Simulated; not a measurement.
# Nudged elastic band of Mo9Te18H3N (part 1 of 4)

System: Mo9Te18H3N (slab, 31 atoms in the cell).
Method: DFT PBE, scalar-relativistic, plane waves, PAW, no spin polarisation.

It belongs to a series of runs on one base structure; here: band between the two ends.

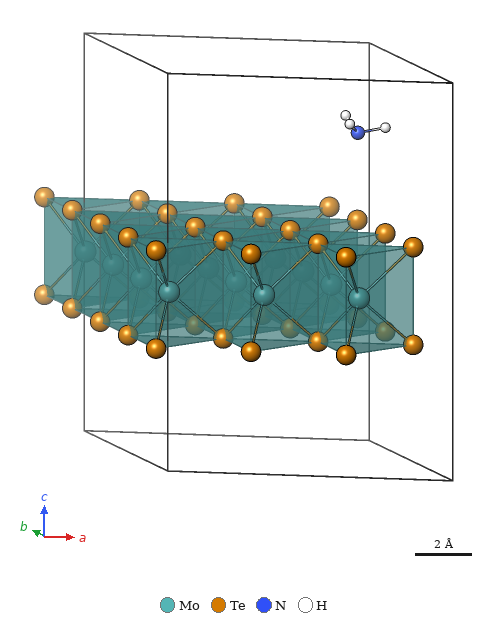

Fig. 1: The starting structure (polyhedral view of the cell of the calculation, with the vacuum cut short, seen slightly off an axis; polyhedra are completed across the faces of the cell). An atom can appear more than once, as a periodic image.

## Input
```yaml
crystal:
  lattice:
    - [10.65, 0.0, 0.0]
    - [-5.325, 9.223171, 0.0]
    - [0.0, 0.0, 14.15]
  atoms:
    - { symbol: Mo, position: [0.00505983, 0.00181777, 0.15985413] }
    - { symbol: Te, position: [0.22719922, 0.11329084, 0.28698383] }
    - { symbol: Te, position: [0.22738395, 0.11324127, 0.0329403] }
    - { symbol: Mo, position: [0.00506762, 0.33578241, 0.15983382] }
    - { symbol: Te, position: [0.22710649, 0.44637244, 0.28697744] }
    - { symbol: Te, position: [0.22730988, 0.44661875, 0.0329226] }
    - { symbol: Mo, position: [0.00446021, 0.66841829, 0.16045227] }
    - { symbol: Te, position: [0.22710175, 0.77978192, 0.28705906] }
    - { symbol: Te, position: [0.22684319, 0.77966297, 0.03341992] }
    - { symbol: Mo, position: [0.33839114, 0.00225346, 0.1601326] }
    - { symbol: Te, position: [0.56056486, 0.113358, 0.28715333] }
    - { symbol: Te, position: [0.56059478, 0.1135174, 0.03321044] }
    - { symbol: Mo, position: [0.33827008, 0.33540266, 0.15989628] }
    - { symbol: Te, position: [0.56025541, 0.4462948, 0.28730231] }
    - { symbol: Te, position: [0.56075105, 0.44656179, 0.03326006] }
    - { symbol: Mo, position: [0.33829794, 0.668575, 0.16012348] }
    - { symbol: Te, position: [0.56048983, 0.77972947, 0.28713382] }
    - { symbol: Te, position: [0.56052968, 0.77959942, 0.03324957] }
    - { symbol: Mo, position: [0.67137965, 0.001991, 0.16008707] }
    - { symbol: Te, position: [0.89404242, 0.11335416, 0.28675308] }
    - { symbol: Te, position: [0.89382341, 0.11323426, 0.03310452] }
    - { symbol: Mo, position: [0.67190773, 0.33561936, 0.16032502] }
    - { symbol: Te, position: [0.89394192, 0.44630227, 0.28754663] }
    - { symbol: Te, position: [0.89371932, 0.44670451, 0.03311535] }
    - { symbol: Mo, position: [0.6718571, 0.66869276, 0.1603438] }
    - { symbol: Te, position: [0.8939518, 0.78003748, 0.28757933] }
    - { symbol: Te, position: [0.89374039, 0.77943065, 0.03316413] }
    - { symbol: "N", position: [0.83811905, 0.58362304, 0.53297232] }
    - { symbol: H, position: [0.81524322, 0.65183228, 0.57040923] }
    - { symbol: H, position: [0.78061768, 0.48438018, 0.56455317] }
    - { symbol: H, position: [0.94495463, 0.6177042, 0.54559676] }
basis:
  ecutwfc: 420.0
kpoints:
  mp_grid: { grid: [1, 1, 1] }
hamiltonian:
  xc: pbe
scf:
  occupations: { method: gaussian, width: 0.05 }
  lower_state_search: "off"
neb:
  images: 5
  f_tol: 0.03
  initial_path: idpp
  max_iterations: 77
  final_atoms:
    - { symbol: Mo, position: [0.01038576, 0.00865645, 0.17316063] }
    - { symbol: Te, position: [0.22962765, 0.1180003, 0.30176545] }
    - { symbol: Te, position: [0.2309772, 0.11643194, 0.04554354] }
    - { symbol: Mo, position: [0.00768082, 0.33978021, 0.16887662] }
    - { symbol: Te, position: [0.22572477, 0.44812344, 0.29972571] }
    - { symbol: Te, position: [0.23233358, 0.45234978, 0.04588963] }
    - { symbol: Mo, position: [0.00655203, 0.66718723, 0.17894196] }
    - { symbol: Te, position: [0.23243051, 0.78376532, 0.30320792] }
    - { symbol: Te, position: [0.22996533, 0.78314183, 0.04985791] }
    - { symbol: Mo, position: [0.34071841, 0.00679526, 0.17601486] }
    - { symbol: Te, position: [0.56372604, 0.11515349, 0.3032241] }
    - { symbol: Te, position: [0.56440068, 0.11759762, 0.04989107] }
    - { symbol: Mo, position: [0.33881934, 0.33711412, 0.17310623] }
    - { symbol: Te, position: [0.55203693, 0.43399552, 0.30350608] }
    - { symbol: Te, position: [0.56747042, 0.45093973, 0.05207099] }
    - { symbol: Mo, position: [0.34389623, 0.67314189, 0.17576548] }
    - { symbol: Te, position: [0.56009347, 0.78738498, 0.30422742] }
    - { symbol: Te, position: [0.56538391, 0.78226276, 0.05028756] }
    - { symbol: Mo, position: [0.67438379, 0.00367705, 0.1758011] }
    - { symbol: Te, position: [0.89940986, 0.12180938, 0.29975345] }
    - { symbol: Te, position: [0.89513014, 0.11508473, 0.04590664] }
    - { symbol: Mo, position: [0.6803544, 0.34102117, 0.17898525] }
    - { symbol: Te, position: [0.89635261, 0.45128337, 0.31279509] }
    - { symbol: Te, position: [0.89597503, 0.45151343, 0.04719675] }
    - { symbol: Mo, position: [0.67580607, 0.67180863, 0.18207231] }
    - { symbol: Te, position: [0.91388428, 0.79553638, 0.30363674] }
    - { symbol: Te, position: [0.8966161, 0.78011517, 0.05205297] }
    - { symbol: "N", position: [0.80256022, 0.54460503, 0.43381328] }
    - { symbol: H, position: [0.68923724, 0.65958389, 0.30517154] }
    - { symbol: H, position: [0.73868561, 0.45577308, 0.47550562] }
    - { symbol: H, position: [0.89100358, 0.60868052, 0.47570904] }
  order_check: true
```

Run on 4 threads of Intel Xeon (Granite Rapids), 16 GiB of memory available, shared host.

Command:
```bash
dft run input.yaml --threads 4 --pin off --max-ram 10240MiB --backend cpu --events-out ev --progress --plain --runs-dir out
```

## Log
```
Warning: neb: disabling space-group detection — the band's intermediate images generally break the endpoint symmetry, so no spatial operation reduces the k-mesh or symmetrises the density, except that a semilocal band can use its path's symmetry ahead of convergence; time reversal is kept, so that k and −k are solved as one point where they differ and the mesh holds both, and exact exchange and, on two spinor components, a DFT+U term hold to it where the run has them: on two components no moment then forms, and a state that bears one, which a typed moment (crystal.atoms[].spin; refused beside efield: under a hybrid functional) reaches, can lie lower, under hf by electronvolts; crystal.symmetry.detect: false (a key that needs symmetry detection or time reversal refuses this as the deck is read) with time_reversal: false beside it drops time reversal too
Engine: dft, x86_64-unknown-linux-gnu
Pseudopotentials: kind: paw
Pseudopotential: Mo, paw, valence charge 14, recommended cutoff 420 eV (normal), Mo.paw
Pseudopotential: Te, paw, valence charge 16, recommended cutoff 420 eV (normal), Te.paw
Pseudopotential: N, paw, valence charge 5, recommended cutoff 420 eV (normal), N.paw
Pseudopotential: H, paw, valence charge 1, recommended cutoff 420 eV (normal), H.paw
Functional definition: PBE
  parameter kappa = 0.804
  parameter beta = 0.06672455060314922
  exchange = pbe_x(kappa = kappa, mu = beta*pi^2/3)
  correlation = pbe_c(beta = beta)
parallel-image band execution: 4 concurrent image workers
NEB image 0
Crystal: 31 atoms, lattice volume = 1389.909 Å³
Basis set: ecut = 420 eV, 27161 PW (Γ), exchange–correlation on 144×144×192 points (8 copies of the dense FFT grid, shifted against one another)
Bands: 254, of which v1, the nominal top of the filled ones, is band 211 counted from 1 (210 counted from 0)
Symmetry: 1 space group operations
k-points: 1
Non-local potential: Mo, projectors of the file, l = 0: 3, l = 1: 2, l = 2: 2, l = 3: 1
Non-local potential: Te, projectors of the file, l = 0: 2, l = 1: 2, l = 2: 2, l = 3: 2
Non-local potential: N, projectors of the file, l = 0: 2, l = 1: 2, l = 2: 1
Non-local potential: H, projectors of the file, l = 0: 2, l = 1: 1
PAW form: soft (Blöchl's): semilocal exchange-correlation on the pseudo side does not see the compensation charge
PAW one-centre angular grid: Mo, 590 points (default); XC on 64 Gauss nodes
PAW one-centre angular grid: Te, 590 points (default); XC on 64 Gauss nodes
PAW one-centre angular grid: N, 110 points (default); XC on 64 Gauss nodes
PAW one-centre angular grid: H, 110 points (default); XC on 64 Gauss nodes
Initial density: superposition of atomic densities (neutral atoms: chi_scale 0, normalization atom), corrected by the library's trained network
Initial wavefunctions: pseudopotential atomic-orbital guess
Functional: x = pbe(κ = 0.804, μ = 0.2195149727645171), c = pbe(β = 0.06672455060314922)
SCF iter   1: F=—  HF=-170684.407851 eV  |F-HF|=—  |Δ(HF+E_count)|=         —  Δρ=7.81e-3  dr2=1.48e0  ethr=1.77e-3  ⟨swp⟩=7.0  Hψ=985  notcnv=0  defer=4
preconditioner: auto → Resta (q_TF=auto, 2.237 Å⁻¹)  ε∞=4.1  [insulator: Δε(μ)=1.086 eV  Ē_g=7.327 eV  σ=0.050 eV  W_gap=1.00  n_scr=250 (ndim 8)  ℏωp=13.0 eV  f_vac=0.475  D(μ)=0.00/eV (n_scr^D=0)  ε∞_Penn≈4.1  vacuum switching on, ρ_ref=3.9e-3 e/Å³]
SCF iter   2: F=—  HF=-170684.406808 eV  |F-HF|=—  |Δ(HF+E_count)|=   1.04e-3  Δρ=5.83e-3  dr2=1.28e0  ethr=3.52e-4  ⟨swp⟩=3.0  Hψ=373  notcnv=0  defer=35
SCF iter   3: F=—  HF=-170684.278335 eV  |F-HF|=—  |Δ(HF+E_count)|=   1.28e-1  Δρ=2.35e-3  dr2=5.42e-2  ethr=3.04e-4  ⟨swp⟩=2.0  Hψ=290  notcnv=0  defer=35
SCF iter   4: F=—  HF=-170684.297961 eV  |F-HF|=—  |Δ(HF+E_count)|=   1.96e-2  Δρ=1.78e-3  dr2=1.52e-1  ethr=1.28e-5  ⟨swp⟩=3.0  Hψ=341  notcnv=0  defer=35
SCF iter   5: F=—  HF=-170684.288810 eV  |F-HF|=—  |Δ(HF+E_count)|=   9.15e-3  Δρ=3.34e-4  dr2=2.34e-3  ethr=1.28e-5  ⟨swp⟩=2.0  Hψ=318  notcnv=0  defer=35
SCF iter   6: F=—  HF=-170684.289461 eV  |F-HF|=—  |Δ(HF+E_count)|=   6.51e-4  Δρ=1.14e-4  dr2=1.07e-3  ethr=5.55e-7  ⟨swp⟩=2.0  Hψ=283  notcnv=0  defer=35
SCF iter   7: F=—  HF=-170684.289429 eV  |F-HF|=—  |Δ(HF+E_count)|=   3.21e-5  Δρ=6.64e-5  dr2=1.45e-4  ethr=2.53e-7  ⟨swp⟩=2.0  Hψ=280  notcnv=0  defer=35
SCF iter   8: F=—  HF=-170684.289447 eV  |F-HF|=—  |Δ(HF+E_count)|=   1.84e-5  Δρ=1.02e-4  dr2=5.11e-4  ethr=3.44e-8  ⟨swp⟩=3.0  Hψ=327  notcnv=0  defer=35  recentre
SCF iter   9: F=—  HF=-170684.289410 eV  |F-HF|=—  |Δ(HF+E_count)|=   3.66e-5  Δρ=2.51e-5  dr2=1.92e-5  ethr=3.44e-8  ⟨swp⟩=2.0  Hψ=283  notcnv=0  defer=35
SCF iter  10: F=—  HF=-170684.290510 eV  |F-HF|=—  |Δ(HF+E_count)|=   1.10e-3  Δρ=6.99e-6  dr2=6.56e-7  ethr=4.55e-9  ⟨swp⟩=2.0  Hψ=303  notcnv=0  defer=35
SCF iter  11: F=—  HF=-170684.290510 eV  |F-HF|=—  |Δ(HF+E_count)|=   3.90e-7  Δρ=3.37e-6  dr2=3.78e-7  ethr=1.56e-10  ⟨swp⟩=3.0  Hψ=305  notcnv=0  defer=35
SCF iter  12: F=—  HF=-170684.290510 eV  |F-HF|=—  |Δ(HF+E_count)|=   1.29e-7  Δρ=5.24e-6  dr2=1.27e-6  ethr=8.96e-11  ⟨swp⟩=2.0  Hψ=285  notcnv=0  defer=35  recentre
SCF iter  13: F=—  HF=-170684.290510 eV  |F-HF|=—  |Δ(HF+E_count)|=   7.59e-8  Δρ=1.60e-6  dr2=1.15e-7  ethr=8.96e-11  ⟨swp⟩=2.0  Hψ=282  notcnv=0  defer=35
SCF iter  14: F=-170684.290510 eV  HF=-170684.290510 eV  |F-HF|=4.85e-8  |Δ(HF+E_count)|=   6.16e-8  Δρ=5.37e-7  dr2=4.69e-9  ethr=2.37e-11  ⟨swp⟩=4.0  Hψ=579  notcnv=0
SCF 1 converged in 14 iterations: F = -170684.290510 eV  dr2 = 4.69e-9
  greatest PAW one-centre occupation: 0.998 electrons in one spin orbital (limit 2), on the Mo atom at site 21 (counted from 0), in its partial waves of l = 0
NSCF: frozen V_eff on 1 k-points
NEB image 6
SCF iter   1: F=—  HF=-170680.772561 eV  |F-HF|=—  |Δ(HF+E_count)|=         —  Δρ=8.38e-3  dr2=1.61e0  ethr=1.77e-3  ⟨swp⟩=8.0  Hψ=1043  notcnv=0  defer=2
preconditioner: auto → Resta (q_TF=auto, 2.237 Å⁻¹)  ε∞=4.2  [insulator: Δε(μ)=0.667 eV  Ē_g=7.300 eV  σ=0.050 eV  W_gap=1.00  n_scr=250 (ndim 8)  ℏωp=13.0 eV  f_vac=0.482  D(μ)=0.00/eV (n_scr^D=0)  ε∞_Penn≈4.2  vacuum switching on, ρ_ref=3.9e-3 e/Å³]
SCF iter   2: F=—  HF=-170680.709683 eV  |F-HF|=—  |Δ(HF+E_count)|=   6.29e-2  Δρ=6.04e-3  dr2=1.39e0  ethr=3.81e-4  ⟨swp⟩=3.0  Hψ=391  notcnv=0  defer=36
SCF iter   3: F=—  HF=-170680.598535 eV  |F-HF|=—  |Δ(HF+E_count)|=   1.11e-1  Δρ=3.00e-3  dr2=2.18e-1  ethr=3.29e-4  ⟨swp⟩=3.0  Hψ=292  notcnv=0  defer=36
SCF iter   4: F=—  HF=-170680.598917 eV  |F-HF|=—  |Δ(HF+E_count)|=   3.82e-4  Δρ=2.07e-3  dr2=1.37e-1  ethr=5.17e-5  ⟨swp⟩=4.0  Hψ=290  notcnv=0  defer=36
SCF iter   5: F=—  HF=-170680.593673 eV  |F-HF|=—  |Δ(HF+E_count)|=   5.24e-3  Δρ=7.69e-4  dr2=7.53e-3  ethr=3.24e-5  ⟨swp⟩=1.0  Hψ=293  notcnv=0  defer=36
SCF iter   6: F=—  HF=-170680.594542 eV  |F-HF|=—  |Δ(HF+E_count)|=   8.68e-4  Δρ=3.31e-4  dr2=1.22e-3  ethr=1.79e-6  ⟨swp⟩=2.0  Hψ=303  notcnv=0  defer=36
SCF iter   7: F=—  HF=-170680.595060 eV  |F-HF|=—  |Δ(HF+E_count)|=   5.18e-4  Δρ=1.59e-4  dr2=9.32e-4  ethr=2.89e-7  ⟨swp⟩=3.0  Hψ=304  notcnv=0  defer=36
SCF iter   8: F=—  HF=-170680.595086 eV  |F-HF|=—  |Δ(HF+E_count)|=   2.64e-5  Δρ=8.98e-5  dr2=3.13e-4  ethr=2.21e-7  ⟨swp⟩=2.0  Hψ=281  notcnv=0  defer=36
[...]
  greatest PAW one-centre occupation: 0.998 electrons in one spin orbital (limit 2), on the Mo atom at site 12 (counted from 0), in its partial waves of l = 0
NSCF: frozen V_eff on 1 k-points
NEB end point (image 0): max|allowed force component| = 2.341e-2 eV/Å (the criterion of neb.relax_end_points is 1.000e-2)
NEB end point (image 6): max|allowed force component| = 2.852e-2 eV/Å (the criterion of neb.relax_end_points is 1.000e-2)
NEB image 1
preconditioner: auto → Resta (q_TF=auto, 2.237 Å⁻¹)  ε∞=4.2  [insulator: Δε(μ)=1.082 eV  Ē_g=7.289 eV  σ=0.050 eV  W_gap=1.00  n_scr=250 (ndim 8)  ℏωp=13.0 eV  f_vac=0.474  D(μ)=0.00/eV (n_scr^D=0)  ε∞_Penn≈4.2  vacuum switching on, ρ_ref=3.9e-3 e/Å³]
  greatest PAW one-centre occupation: 0.998 electrons in one spin orbital (limit 2), on the Mo atom at site 0 (counted from 0), in its partial waves of l = 0
NEB image 2
preconditioner: auto → Resta (q_TF=auto, 2.237 Å⁻¹)  ε∞=4.2  [insulator: Δε(μ)=1.071 eV  Ē_g=7.246 eV  σ=0.050 eV  W_gap=1.00  n_scr=250 (ndim 8)  ℏωp=13.0 eV  f_vac=0.473  D(μ)=0.00/eV (n_scr^D=0)  ε∞_Penn≈4.2  vacuum switching on, ρ_ref=3.8e-3 e/Å³]
NEB image 3
preconditioner: auto → Resta (q_TF=auto, 2.237 Å⁻¹)  ε∞=4.2  [insulator: Δε(μ)=0.929 eV  Ē_g=7.230 eV  σ=0.050 eV  W_gap=1.00  n_scr=250 (ndim 8)  ℏωp=13.0 eV  f_vac=0.474  D(μ)=0.00/eV (n_scr^D=0)  ε∞_Penn≈4.2  vacuum switching on, ρ_ref=3.8e-3 e/Å³]
NEB image 4
preconditioner: auto → Resta (q_TF=auto, 2.237 Å⁻¹)  ε∞=4.2  [insulator: Δε(μ)=0.830 eV  Ē_g=7.229 eV  σ=0.050 eV  W_gap=1.00  n_scr=250 (ndim 8)  ℏωp=13.0 eV  f_vac=0.477  D(μ)=0.00/eV (n_scr^D=0)  ε∞_Penn≈4.2  vacuum switching on, ρ_ref=3.8e-3 e/Å³]
NEB image 5
preconditioner: auto → Resta (q_TF=auto, 2.237 Å⁻¹)  ε∞=4.2  [insulator: Δε(μ)=0.835 eV  Ē_g=7.238 eV  σ=0.050 eV  W_gap=1.00  n_scr=250 (ndim 8)  ℏωp=13.0 eV  f_vac=0.480  D(μ)=0.00/eV (n_scr^D=0)  ε∞_Penn≈4.2  vacuum switching on, ρ_ref=3.8e-3 e/Å³]
NEB iter   1: max|band force component| = 3.778e0 eV/Å  barrier→ = 4.9091 eV  barrier← = 1.2148 eV  Δτ_max = 0.2000 Å  (103 SCF iters)
NEB image 1
Initial density: handed on by an earlier stage of this run
Initial wavefunctions: those handed on with the density
preconditioner: auto → Resta (q_TF=auto, 2.237 Å⁻¹)  ε∞=4.1  [insulator: Δε(μ)=1.008 eV  Ē_g=7.382 eV  σ=0.050 eV  W_gap=1.00  n_scr=250 (ndim 8)  ℏωp=13.0 eV  f_vac=0.474  D(μ)=0.00/eV (n_scr^D=0)  ε∞_Penn≈4.1  vacuum switching on, ρ_ref=4.0e-3 e/Å³]
  greatest PAW one-centre occupation: 0.998 electrons in one spin orbital (limit 2), on the Mo atom at site 24 (counted from 0), in its partial waves of l = 0
NEB image 2
preconditioner: auto → Resta (q_TF=auto, 2.237 Å⁻¹)  ε∞=4.2  [insulator: Δε(μ)=0.985 eV  Ē_g=7.308 eV  σ=0.050 eV  W_gap=1.00  n_scr=250 (ndim 8)  ℏωp=13.0 eV  f_vac=0.473  D(μ)=0.00/eV (n_scr^D=0)  ε∞_Penn≈4.2  vacuum switching on, ρ_ref=3.9e-3 e/Å³]
NEB image 3
preconditioner: auto → Resta (q_TF=auto, 2.237 Å⁻¹)  ε∞=4.2  [insulator: Δε(μ)=0.927 eV  Ē_g=7.275 eV  σ=0.050 eV  W_gap=1.00  n_scr=250 (ndim 8)  ℏωp=13.0 eV  f_vac=0.475  D(μ)=0.00/eV (n_scr^D=0)  ε∞_Penn≈4.2  vacuum switching on, ρ_ref=3.8e-3 e/Å³]
NEB image 4
preconditioner: auto → Resta (q_TF=auto, 2.237 Å⁻¹)  ε∞=4.2  [insulator: Δε(μ)=0.759 eV  Ē_g=7.258 eV  σ=0.050 eV  W_gap=1.00  n_scr=250 (ndim 8)  ℏωp=13.0 eV  f_vac=0.478  D(μ)=0.00/eV (n_scr^D=0)  ε∞_Penn≈4.2  vacuum switching on, ρ_ref=3.8e-3 e/Å³]
NEB image 5
preconditioner: auto → Resta (q_TF=auto, 2.237 Å⁻¹)  ε∞=4.2  [insulator: Δε(μ)=0.534 eV  Ē_g=7.276 eV  σ=0.050 eV  W_gap=1.00  n_scr=250 (ndim 8)  ℏωp=13.0 eV  f_vac=0.482  D(μ)=0.00/eV (n_scr^D=0)  ε∞_Penn≈4.2  vacuum switching on, ρ_ref=3.8e-3 e/Å³]
NEB iter   2: max|band force component| = 4.407e0 eV/Å  barrier→ = 5.1332 eV  barrier← = 1.4389 eV  Δτ_max = 0.2000 Å  (73 SCF iters)
[... from here on the SCF iterations and repeated set-up lines of each step are left out, up to the last step ...]
NEB image 1
NEB image 2
NEB image 3
NEB image 4
NEB image 5
NEB iter   3: max|band force component| = 9.906e0 eV/Å  barrier→ = 4.1706 eV  barrier← = 0.4762 eV  Δτ_max = 0.1021 Å  (68 SCF iters)
NEB image 1
NEB image 2
NEB image 3
NEB image 4
NEB image 5
NEB iter   4: max|band force component| = 4.267e0 eV/Å  barrier→ = 4.0610 eV  barrier← = 0.3667 eV  Δτ_max = 0.1020 Å  (64 SCF iters)
NEB image 1
NEB image 2
NEB image 3
NEB image 4
NEB image 5
NEB iter   5: max|band force component| = 3.574e0 eV/Å  barrier→ = 4.0002 eV  barrier← = 0.3059 eV  Δτ_max = 0.2000 Å  (60 SCF iters)
NEB image 1
NEB image 2
NEB image 3
NEB image 4
NEB image 5
NEB iter   6: max|band force component| = 7.369e0 eV/Å  barrier→ = 3.9651 eV  barrier← = 0.2708 eV  Δτ_max = 0.1015 Å  (62 SCF iters)
NEB image 1
NEB image 2
NEB image 3
NEB image 4
NEB image 5
NEB iter   7: max|band force component| = 1.571e0 eV/Å  barrier→ = 3.9535 eV  barrier← = 0.2592 eV  Δτ_max = 0.1974 Å  (59 SCF iters)
NEB image 1
NEB image 2
NEB image 3
NEB image 4
NEB image 5
NEB iter   8: max|band force component| = 1.086e0 eV/Å  barrier→ = 3.8658 eV  barrier← = 0.1715 eV  Δτ_max = 0.1284 Å  (59 SCF iters)
NEB image 1
NEB image 2
NEB image 3
NEB image 4
NEB image 5
NEB iter   9: max|band force component| = 1.149e0 eV/Å  barrier→ = 3.8542 eV  barrier← = 0.1599 eV  CI = image 5  Δτ_max = 0.2000 Å  (55 SCF iters)
NEB image 1
NEB image 2
NEB image 3
NEB image 4
NEB image 5
NEB iter  10: max|band force component| = 3.438e-1 eV/Å  barrier→ = 3.9400 eV  barrier← = 0.2456 eV  CI = image 5  Δτ_max = 0.1272 Å  (56 SCF iters)
NEB image 1
NEB image 2
NEB image 3
NEB image 4
NEB image 5
NEB iter  11: max|band force component| = 1.849e-1 eV/Å  barrier→ = 3.9664 eV  barrier← = 0.2720 eV  CI = image 5  Δτ_max = 0.0661 Å  (55 SCF iters)
NEB image 1
NEB image 2
NEB image 3
NEB image 4
NEB image 5
NEB iter  12: max|band force component| = 1.870e-1 eV/Å  barrier→ = 3.9538 eV  barrier← = 0.2595 eV  CI = image 5  Δτ_max = 0.0328 Å  (53 SCF iters)
NEB image 1
NEB image 2
NEB image 3
NEB image 4
NEB image 5
NEB iter  13: max|band force component| = 1.788e-1 eV/Å  barrier→ = 3.9504 eV  barrier← = 0.2561 eV  CI = image 5  Δτ_max = 0.0655 Å  (49 SCF iters)
NEB image 1
NEB image 2
NEB image 3
NEB image 4
NEB image 5
NEB iter  14: max|band force component| = 9.359e-2 eV/Å  barrier→ = 3.9448 eV  barrier← = 0.2505 eV  CI = image 5  Δτ_max = 0.0694 Å  (51 SCF iters)
NEB image 1
NEB image 2
NEB image 3
NEB image 4
NEB image 5
NEB iter  15: max|band force component| = 4.929e-2 eV/Å  barrier→ = 3.9400 eV  barrier← = 0.2456 eV  CI = image 5  Δτ_max = 0.0480 Å  (51 SCF iters)
NEB image 1
NEB image 2
NEB image 3
NEB image 4
NEB image 5
NEB iter  16: max|band force component| = 3.268e-2 eV/Å  barrier→ = 3.9370 eV  barrier← = 0.2426 eV  CI = image 5  Δτ_max = 0.0241 Å  (50 SCF iters)
NEB image 1
NEB image 2
NEB image 3
NEB image 4
NEB image 5
NEB iter  17: max|band force component| = 3.201e-2 eV/Å  barrier→ = 3.9360 eV  barrier← = 0.2416 eV  CI = image 5  Δτ_max = 0.0240 Å  (43 SCF iters)
NEB image 1
NEB image 2
NEB image 3
NEB image 4
NEB image 5
NEB iter  18: max|band force component| = 3.136e-2 eV/Å  barrier→ = 3.9348 eV  barrier← = 0.2404 eV  CI = image 5  Δτ_max = 0.0318 Å  (45 SCF iters)
NEB image 1
NEB image 2
NEB image 3
NEB image 4
NEB image 5
NEB iter  19: max|band force component| = 2.300e-2 eV/Å  barrier→ = 3.9338 eV  barrier← = 0.2395 eV  CI = image 5  Δτ_max = 0.0256 Å  (44 SCF iters)
NEB image 5
NEB iter  20: max|band force component| = 2.761e-2 eV/Å  barrier→ = 3.9331 eV  barrier← = 0.2388 eV  CI = image 5  Δτ_max = 0.0330 Å  (10 SCF iters)
NEB image 5
NEB iter  21: max|band force component| = 6.117e-2 eV/Å  barrier→ = 3.9324 eV  barrier← = 0.2380 eV  CI = image 5  Δτ_max = 0.0481 Å  (10 SCF iters)
NEB image 1
NEB image 2
NEB image 3
preconditioner: auto → Resta (q_TF=auto, 2.237 Å⁻¹)  ε∞=4.1  [insulator: Δε(μ)=1.016 eV  Ē_g=7.394 eV  σ=0.050 eV  W_gap=1.00  n_scr=250 (ndim 8)  ℏωp=13.0 eV  f_vac=0.477  D(μ)=0.00/eV (n_scr^D=0)  ε∞_Penn≈4.1  vacuum switching on, ρ_ref=4.0e-3 e/Å³]
NEB image 4
preconditioner: auto → Resta (q_TF=auto, 2.237 Å⁻¹)  ε∞=4.1  [insulator: Δε(μ)=1.001 eV  Ē_g=7.418 eV  σ=0.050 eV  W_gap=1.00  n_scr=250 (ndim 8)  ℏωp=13.0 eV  f_vac=0.481  D(μ)=0.00/eV (n_scr^D=0)  ε∞_Penn≈4.1  vacuum switching on, ρ_ref=4.0e-3 e/Å³]
NEB image 5
preconditioner: auto → Resta (q_TF=auto, 2.237 Å⁻¹)  ε∞=4.2  [insulator: Δε(μ)=0.791 eV  Ē_g=7.289 eV  σ=0.050 eV  W_gap=1.00  n_scr=250 (ndim 8)  ℏωp=13.0 eV  f_vac=0.481  D(μ)=0.00/eV (n_scr^D=0)  ε∞_Penn≈4.2  vacuum switching on, ρ_ref=3.9e-3 e/Å³]
NEB iter  22: max|band force component| = 3.734e-2 eV/Å  barrier→ = 3.9317 eV  barrier← = 0.2374 eV  CI = image 5  Δτ_max = 0.0572 Å  (46 SCF iters)
```

Time and hardware: the PBE path search behind this (31 atoms in its input) took 17 min on 4 threads of Intel Xeon 6975P-C (Granite Rapids). The machine was shared, so the time is rough. The program was a development build.
